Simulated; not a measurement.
**Run report: SnO, geometry relaxation**

System: SnO (P6/mmm, 2 atoms in the cell).
Method: DFT PBE, scalar-relativistic, plane waves, PAW, no spin polarisation.

The structure was made by a generator; it need not be a known phase. It belongs to a series of runs on one base structure; here: random cell with space group Imma (No. 74). Figures and captions count atoms from 1; the log counts them from 0 in places.

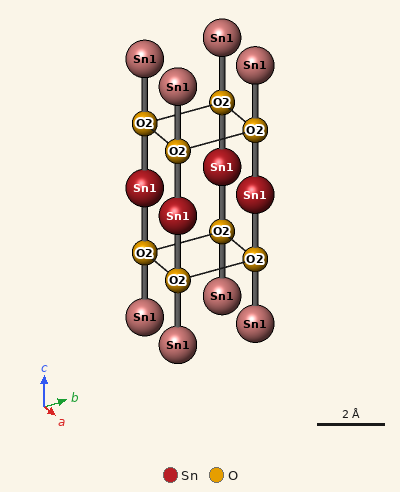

Fig. 1: The starting structure (ball-and-stick view of the cell of the calculation, seen slightly off an axis; neighbours outside the cell are drawn fainter; atoms are numbered from 1 in the order of the input). Near neighbours in the crystal (not all of them lie inside the picture): Sn has 2 O at 2.01 Å; O has 2 Sn at 2.01 Å.

### Input file
```yaml
crystal:
  lattice:
    - [3.4176030055, 0.0, 0.0]
    - [-1.7088015027, 2.9597310228, 0.0]
    - [0.0, 0.0, 4.0242327764]
  atoms:
    - { symbol: Sn, position: [0.0, 0.0, 0.5] }
    - { symbol: O, position: [0.0, 0.0, 0.0] }
basis:
  ecutwfc: 420
kpoints:
  mp_grid: { grid: [18, 18, 14] }
hamiltonian:
  xc: pbe
scf:
  occupations: { method: gaussian, width: 0.1 }
output:
  forces: true
  stress: true
  eigenvalues: true
relax:
  adjacent_minimum: "off"
  f_tol: 0.01
  max_steps: 80
  cell: { stress_tol: 0.05 }
```

Launched with:
```bash
dft run input.yaml --threads 1 --pin off --max-ram 2560MiB --backend cpu --events-out ev --progress --plain --runs-dir out
```

### The program's output
```
Engine: dft, x86_64-unknown-linux-gnu
Pseudopotentials: kind: paw
Pseudopotential: Sn, paw, valence charge 14, recommended cutoff 420 eV (normal), Sn.paw
Pseudopotential: O, paw, valence charge 6, recommended cutoff 420 eV (normal), O.paw
Functional definition: PBE
  parameter kappa = 0.804
  parameter beta = 0.06672455060314922
  exchange = pbe_x(kappa = kappa, mu = beta*pi^2/3)
  correlation = pbe_c(beta = beta)
Crystal: 2 atoms, lattice volume = 40.706 Å³
Basis set: ecut = 420 eV, 793 PW (Γ), exchange–correlation on 48×48×54 points (8 copies of the dense FFT grid, shifted against one another)
Bands: 14, of which v1, the nominal top of the filled ones, is band 10 counted from 1 (9 counted from 0)
Symmetry: 24 space group operations
Space group: P6/mmm (ITA 191), of the structure as read, at distance tolerance 3.4e-5 Å
k-points: 296 of 4536
Non-local potential: Sn, projectors of the file, l = 0: 2, l = 1: 2, l = 2: 2, l = 3: 2
Non-local potential: O, projectors of the file, l = 0: 2, l = 1: 2, l = 2: 1
PAW form: soft (Blöchl's): semilocal exchange-correlation on the pseudo side does not see the compensation charge
PAW one-centre angular grid: Sn, 590 points (default); XC on 64 Gauss nodes
PAW one-centre angular grid: O, 110 points (default); XC on 64 Gauss nodes
Initial density: superposition of atomic densities (neutral atoms: chi_scale 0, normalization atom), corrected by the library's trained network
Initial wavefunctions: pseudopotential atomic-orbital guess
Functional: x = pbe(κ = 0.804, μ = 0.2195149727645171), c = pbe(β = 0.06672455060314922)
SCF iter   1: F=—  HF=-6590.231320 eV  |F-HF|=—  |Δ(HF+E_count)|=         —  Δρ=2.76e-3  dr2=7.16e-3  ethr=1.77e-3  ⟨swp⟩=5.3  Hψ=23470  notcnv=0
preconditioner: auto → none  [metal: Δε(μ)=0.047 eV  Ē_g=19.669 eV  σ=0.100 eV  W_gap=0.26  n_scr=8 (ndim 8)  ℏωp=26.0 eV  f_vac=0.033  D(μ)=0.21/eV (n_scr^D=0)  sad-step TF]
SCF iter   2: F=—  HF=-6590.230371 eV  |F-HF|=—  |Δ(HF+E_count)|=   9.49e-4  Δρ=1.83e-3  dr2=2.79e-3  ethr=3.58e-5  ⟨swp⟩=1.3  Hψ=6645  notcnv=0
SCF iter   3: F=—  HF=-6590.230218 eV  |F-HF|=—  |Δ(HF+E_count)|=   1.53e-4  Δρ=1.47e-3  dr2=1.31e-3  ethr=1.39e-5  ⟨swp⟩=2.2  Hψ=5686  notcnv=0
SCF iter   4: F=—  HF=-6590.230108 eV  |F-HF|=—  |Δ(HF+E_count)|=   1.09e-4  Δρ=1.91e-4  dr2=1.32e-5  ethr=6.54e-6  ⟨swp⟩=2.0  Hψ=4854  notcnv=0
SCF iter   5: F=—  HF=-6590.230119 eV  |F-HF|=—  |Δ(HF+E_count)|=   1.03e-5  Δρ=1.21e-4  dr2=4.01e-6  ethr=6.62e-8  ⟨swp⟩=2.0  Hψ=7107  notcnv=0
SCF iter   6: F=—  HF=-6590.230117 eV  |F-HF|=—  |Δ(HF+E_count)|=   2.08e-6  Δρ=3.68e-5  dr2=2.61e-7  ethr=2.01e-8  ⟨swp⟩=2.1  Hψ=6172  notcnv=0
SCF iter   7: F=-6590.230117 eV  HF=-6590.230117 eV  |F-HF|=2.40e-8  |Δ(HF+E_count)|=   4.74e-8  Δρ=9.37e-6  dr2=2.28e-8  ethr=5.00e-10  ⟨swp⟩=6.0  Hψ=19934  notcnv=0
SCF 1 converged in 7 iterations: F = -6590.230117 eV  dr2 = 2.28e-8
  greatest PAW one-centre occupation: 0.993 electrons in one spin orbital (limit 2), on the Sn atom at site 0 (counted from 0), in its partial waves of l = 2
relax step   1: F+E_penalty+E_count = -6590.23011650 eV  Δ(F+E_penalty+E_count) = +0.000e0 eV  max|allowed force component| = 3.570e-30 eV/Å  Δτ_max = 0.0000 Å  P = +0.052 GPa  Ω = 40.706 Å³  (7 SCF iters, dr2 threshold 1.00e-7 eV, accepted)
Crystal: 2 atoms, lattice volume = 40.877 Å³
Initial density: handed on by an earlier stage of this run
Initial wavefunctions: those handed on with the density
iter 1 solved again at ethr=1.31e-7 eV; its pass at ethr=3.10e-3 eV (dr2=2.62e-5 eV) is discarded
SCF iter   1: F=—  HF=-6590.229734 eV  |F-HF|=—  |Δ(HF+E_count)|=         —  Δρ=2.34e-4  dr2=1.96e-5  ethr=1.31e-7  ⟨swp⟩=3.1  Hψ=28151  notcnv=0
preconditioner: auto → none  [metal: Δε(μ)=0.055 eV  Ē_g=19.672 eV  σ=0.100 eV  W_gap=0.30  n_scr=8 (ndim 8)  ℏωp=26.0 eV  f_vac=0.025  D(μ)=0.21/eV (n_scr^D=0)]
SCF iter   2: F=—  HF=-6590.229740 eV  |F-HF|=—  |Δ(HF+E_count)|=   6.35e-6  Δρ=2.44e-4  dr2=2.62e-5  ethr=9.79e-8  ⟨swp⟩=2.0  Hψ=5704  notcnv=0
SCF iter   3: F=—  HF=-6590.229736 eV  |F-HF|=—  |Δ(HF+E_count)|=   4.57e-6  Δρ=6.79e-5  dr2=1.20e-6  ethr=9.79e-8  ⟨swp⟩=2.0  Hψ=5111  notcnv=0
SCF iter   4: F=—  HF=-6590.229736 eV  |F-HF|=—  |Δ(HF+E_count)|=   3.92e-7  Δρ=1.16e-5  dr2=3.67e-8  ethr=5.98e-9  ⟨swp⟩=2.0  Hψ=4776  notcnv=0
SCF iter   5: F=-6590.229736 eV  HF=-6590.229736 eV  |F-HF|=9.55e-10  |Δ(HF+E_count)|=   3.17e-8  Δρ=1.58e-6  dr2=5.82e-10  ethr=1.25e-10  ⟨swp⟩=5.8  Hψ=18305  notcnv=0
SCF 2 converged in 5 iterations: F = -6590.229736 eV  dr2 = 5.82e-10
relax step   2: F+E_penalty+E_count = -6590.22973605 eV  Δ(F+E_penalty+E_count) = +3.805e-4 eV  max|allowed force component| = 1.541e-32 eV/Å  Δτ_max = 0.0000 Å  P = -0.022 GPa  Ω = 40.877 Å³  energy of the carried Pulay correction = -3.956e-4 eV  (5 SCF iters, dr2 threshold 2.49e-8 eV, accepted)
Crystal: 2 atoms, lattice volume = 40.808 Å³
iter 1 solved again at ethr=2.66e-8 eV; its pass at ethr=3.10e-3 eV (dr2=5.32e-6 eV) is discarded
SCF iter   1: F=—  HF=-6590.229911 eV  |F-HF|=—  |Δ(HF+E_count)|=         —  Δρ=1.06e-4  dr2=3.79e-6  ethr=2.66e-8  ⟨swp⟩=3.1  Hψ=28046  notcnv=0
preconditioner: auto → none  [metal: Δε(μ)=0.051 eV  Ē_g=19.678 eV  σ=0.100 eV  W_gap=0.28  n_scr=8 (ndim 8)  ℏωp=26.0 eV  f_vac=0.024  D(μ)=0.21/eV (n_scr^D=0)]
SCF iter   2: F=—  HF=-6590.229914 eV  |F-HF|=—  |Δ(HF+E_count)|=   3.34e-6  Δρ=1.12e-4  dr2=5.43e-6  ethr=1.89e-8  ⟨swp⟩=2.0  Hψ=7089  notcnv=0
SCF iter   3: F=—  HF=-6590.229913 eV  |F-HF|=—  |Δ(HF+E_count)|=   1.00e-6  Δρ=2.49e-5  dr2=1.53e-7  ethr=1.89e-8  ⟨swp⟩=2.0  Hψ=5106  notcnv=0
SCF iter   4: F=-6590.229913 eV  HF=-6590.229913 eV  |F-HF|=2.08e-9  |Δ(HF+E_count)|=   6.24e-8  Δρ=4.50e-6  dr2=5.59e-9  ethr=7.49e-11  ⟨swp⟩=4.1  Hψ=18248  notcnv=0
SCF 3 converged in 4 iterations: F = -6590.229913 eV  dr2 = 5.59e-9
relax step   3: F+E_penalty+E_count = -6590.22991338 eV  Δ(F+E_penalty+E_count) = -1.773e-4 eV  max|allowed force component| = 9.861e-32 eV/Å  Δτ_max = 0.0000 Å  P = +0.003 GPa  Ω = 40.808 Å³  energy of the carried Pulay correction = -2.349e-4 eV  (4 SCF iters, dr2 threshold 1.50e-8 eV, accepted)
Initial wavefunctions: pseudopotential atomic-orbital guess (no wavefunctions were taken with the density)
iter 1 solved again at ethr=6.73e-8 eV; its pass at ethr=3.10e-3 eV (dr2=1.35e-5 eV) is discarded
SCF iter   1: F=—  HF=-6590.230133 eV  |F-HF|=—  |Δ(HF+E_count)|=         —  Δρ=4.63e-5  dr2=5.01e-8  ethr=6.73e-8  ⟨swp⟩=3.2  Hψ=35139  notcnv=0
preconditioner: auto → none  [metal: Δε(μ)=0.052 eV  Ē_g=19.678 eV  σ=0.100 eV  W_gap=0.29  n_scr=8 (ndim 8)  ℏωp=26.0 eV  f_vac=0.025  D(μ)=0.21/eV (n_scr^D=0)]
SCF iter   2: F=—  HF=-6590.230148 eV  |F-HF|=—  |Δ(HF+E_count)|=   1.50e-5  Δρ=2.28e-5  dr2=1.50e-8  ethr=2.50e-10  ⟨swp⟩=3.0  Hψ=8006  notcnv=0
SCF iter   3: F=—  HF=-6590.230151 eV  |F-HF|=—  |Δ(HF+E_count)|=   2.92e-6  Δρ=1.17e-5  dr2=9.34e-9  ethr=7.49e-11  ⟨swp⟩=2.0  Hψ=5127  notcnv=0
SCF iter   4: F=—  HF=-6590.230151 eV  |F-HF|=—  |Δ(HF+E_count)|=   7.64e-7  Δρ=5.26e-6  dr2=6.00e-9  ethr=4.67e-11  ⟨swp⟩=2.0  Hψ=5619  notcnv=0
SCF iter   5: F=—  HF=-6590.230151 eV  |F-HF|=—  |Δ(HF+E_count)|=   8.54e-8  Δρ=2.26e-6  dr2=1.04e-9  ethr=3.00e-11  ⟨swp⟩=1.0  Hψ=4146  notcnv=0
SCF iter   6: F=—  HF=-6590.230151 eV  |F-HF|=—  |Δ(HF+E_count)|=   1.95e-8  Δρ=5.03e-7  dr2=4.86e-11  ethr=5.19e-12  ⟨swp⟩=1.7  Hψ=4473  notcnv=0
SCF iter   7: F=-6590.230151 eV  HF=-6590.230151 eV  |F-HF|=1.46e-11  |Δ(HF+E_count)|=  9.50e-10  Δρ=6.81e-8  dr2=6.21e-13  ethr=1.00e-12  ⟨swp⟩=6.0  Hψ=16616  notcnv=0
SCF 4 converged in 7 iterations: F = -6590.230151 eV  dr2 = 6.21e-13
relax step   4: F+E_penalty+E_count = -6590.23015145 eV  Δ(F+E_penalty+E_count) = -2.381e-4 eV  max|allowed force component| = 1.643e-32 eV/Å  Δτ_max = 0.0000 Å  P = +0.011 GPa  Ω = 40.808 Å³  stress off target by 1.19e-2 GPa  SCF on the basis re-selected at this cell (its energy is not comparable with the rows above)  (7 SCF iters)
```

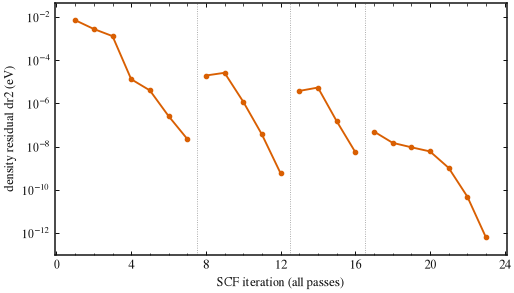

Fig. 2: Convergence of the self-consistent field: density residual dr2 against the SCF iteration. The dotted lines part the SCF passes of the relaxation: geometry steps, rejected trials and re-solves on a re-selected basis. The passes take 7, 5, 4 and 7 iterations.

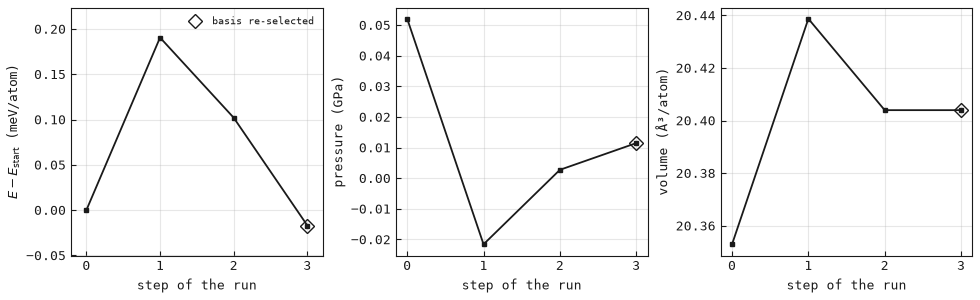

Fig. 3: Progress of the relaxation, step by step (the first geometry is step 0 here and step 1 in the log). The energy rises by 0.1 meV per atom in 2 geometry steps. All forces vanish by symmetry, so only the cell relaxes. Pressure: 0.05 GPa at the start and 0.01 GPa at the end. The atoms keep their places relative to the cell (all moves are under 0.005 Å). The volume changes by +0.3 %, with a = b 3.418 → 3.422 Å (+0.1 %), c stays at 4.024 Å. The space group stays P6/mmm (No. 191). A last SCF at the same geometry on a re-selected plane-wave basis shifts the energy by −0.1 meV per atom. (Atoms are counted from 1 in the order of the input.)

```
basis re-selected at this cell: Δ(F+E_penalty+E_count) = -2.381e-4 eV, ΔP = +0.009 GPa vs the last step (what re-selecting the basis moved, of the pressure what is left beyond the Pulay correction that the steps carried, after the strain that the cell walked since its last selection, with what the two solves' SCF thresholds leave and, on support functions, any second-order correction that the steps lacked; it is no measure of the basis error at this ecutwfc). This SCF's stress stands 1.19e-2 GPa from its target on what of the cell is left free (relax.cell.stress_tol is 5.00e-2 GPa) and its largest allowed force component is 1.64e-32 eV/Å (relax.f_tol is 1.00e-2 eV/Å): within both
SCF converged after 7 iterations
Free energy (F): -6590.230151 eV
Harris-Foulkes:  -6590.230151 eV  (|F-HF|=1.46e-11)
Internal energy: -6590.229090 eV  (E = F + TS)
E sigma→0 (E₀):  -6590.229621 eV
Entropy (-TS):   -0.001062 eV (-0.531 meV/atom)
Fermi energy:    6.742095 eV
--- Per-component energies (eV) ---
  E_band       = -136.971227
  E_kinetic    = 358.858584
  E_local      = -1396.938375  (includes V_loc(G=0)·N_el)
  E_nonlocal   = 16.728125
  E_hartree    = 732.965561
  E_xc         = -454.155243
  E_vxc        = -187.410310  (∫ρ·V_xc dr)
  E_paw        = -4296.457692  (= ΣΔE_a)
  E_vpaw       = -394.142746  (= ΣTr[D̂ρ^β])
  E_aug_tail   = 0.002367  (compensation charges beyond the density's cutoff)
  E_ewald      = -1551.232416
  E_smearing   = -0.001062  (= −TS)
  E_closure    = -0.000000  (closes the sum)
  Σ components = -6590.230151   (vs F -6590.230151, Δ=0.00e0)
--- Forces (eV/Å), atoms counted from 1 ---
  atom   1  Sn     0.00000000     0.00000000     0.00000000
  atom   2  O      0.00000000     0.00000000     0.00000000
  max |Σ_I F_I| component: 3.29e-32 eV/Å
--- Stress (GPa, compression-positive) ---
        0.011235      -0.000000      -0.000000
       -0.000000       0.011235      -0.000000
       -0.000000      -0.000000       0.011921
  P = ⅓ Tr σ = 0.0115 GPa (0.115 kbar)
--- Band table (eV; the first three rows and the last of 296) ---
  k-point 0: bands = ["-14.9281", "-14.4201", "-14.4201", "-14.1686", "-14.1686", "-10.1823", "0.4254", "1.2717", "5.1375", "5.1375", "13.8942", "15.3436", "15.4344", "15.4344"]
  k-point 1: bands = ["-14.9070", "-14.4201", "-14.4201", "-14.1695", "-14.1695", "-10.2060", "-0.1318", "1.9116", "5.1570", "5.1570", "13.5568", "15.3680", "15.3680", "15.6752"]
  k-point 2: bands = ["-14.8464", "-14.4200", "-14.4200", "-14.1719", "-14.1719", "-10.2745", "-0.8701", "2.8941", "5.2130", "5.2130", "12.9065", "15.1850", "15.1850", "16.3141"]
  k-point 295: bands = ["-14.3647", "-14.3619", "-14.3619", "-14.2270", "-14.2270", "-10.5164", "-0.2556", "4.5856", "4.5856", "6.2895", "6.2895", "9.6789", "15.4832", "16.1961"]
--- Relaxed structure (3 steps of the walk, 3 accepted, 1 SCFs on fresh bases) ---
  F+E_penalty+E_count = -6590.23015145 eV   max|allowed force component| = 1.643e-32 eV/Å   (the final SCF, on the basis selected at the relaxed cell)
  cell:  # Å, volume = 40.8079 Å³
    - [3.421890797907867, -2.8903739147654413e-11, 3.1890294582982095e-34]
    - [-1.710945398928902, 2.963444359978867, 6.149096903316945e-35]
    - [3.7550870743181176e-34, 3.0040696594544942e-34, 4.024217074795559]
  atoms:
    - { symbol: Sn, position: [9.8487807565575e-39, -3.3080719429937247e-40, 0.5] }
    - { symbol: O, position: [-9.848780756553274e-39, 3.3080719429426846e-40, 0.0] }
```

### Trajectory as extended XYZ (Å, eV, eV/Å), 4 frames, from step=1 to step=4
```
2
Lattice="3.4176 0.0000 0.0000 -1.7088 2.9597 0.0000 0.0000 0.0000 4.0242" Properties=species:S:1:pos:R:3:forces:R:3 step=1 energy=-6590.23012 pressure_GPa=0.05
Sn    0.0000    0.0000    2.0121    0.0000   0.0000   0.0000
O     0.0000    0.0000    0.0000    0.0000   0.0000   0.0000
2
Lattice="3.4249 0.0000 0.0000 -1.7125 2.9661 0.0000 0.0000 0.0000 4.0240" Properties=species:S:1:pos:R:3:forces:R:3 step=2 energy=-6590.22974 pressure_GPa=-0.02
Sn    0.0000    0.0000    2.0120    0.0000   0.0000   0.0000
O     0.0000    0.0000    0.0000    0.0000   0.0000   0.0000
2
Lattice="3.4219 0.0000 0.0000 -1.7109 2.9634 0.0000 0.0000 0.0000 4.0242" Properties=species:S:1:pos:R:3:forces:R:3 step=3 energy=-6590.22991 pressure_GPa=0.00
Sn    0.0000    0.0000    2.0121    0.0000   0.0000   0.0000
O     0.0000    0.0000    0.0000    0.0000   0.0000   0.0000
2
Lattice="3.4219 0.0000 0.0000 -1.7109 2.9634 0.0000 0.0000 0.0000 4.0242" Properties=species:S:1:pos:R:3:forces:R:3 step=4 energy=-6590.23015 pressure_GPa=0.01
Sn    0.0000    0.0000    2.0121    0.0000   0.0000   0.0000
O     0.0000    0.0000    0.0000    0.0000   0.0000   0.0000
```

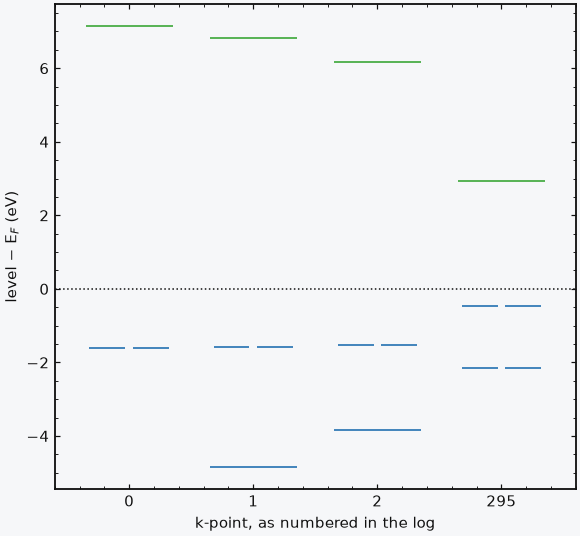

Fig. 4: Kohn–Sham levels near the Fermi level (dotted) at the few k-points that the log prints; levels within 0.02 eV of each other stand side by side. The system is metallic on the full mesh.

### Key numbers

```tsv
quantity	value
outcome	converged
space group (tolerance 0.01 Å)	P6/mmm (191)
electrons treated	20
free energy	−6590.2302 eV
Fermi energy	6.742 eV
gap on the k-point mesh	none (metallic)
pressure	0.01 GPa
final volume	40.81 Å³
largest force (length of the vector) at the end	under 0.001 eV/Å
final cell	a = 3.422 Å, b = 3.422 Å, c = 4.024 Å, α = 90.00°, β = 90.00°, γ = 120.00°
hardware	1 thread of Intel Xeon (Granite Rapids), 192 GiB of memory available, shared host
wall time	18 s
peak memory	0.48 GiB
```
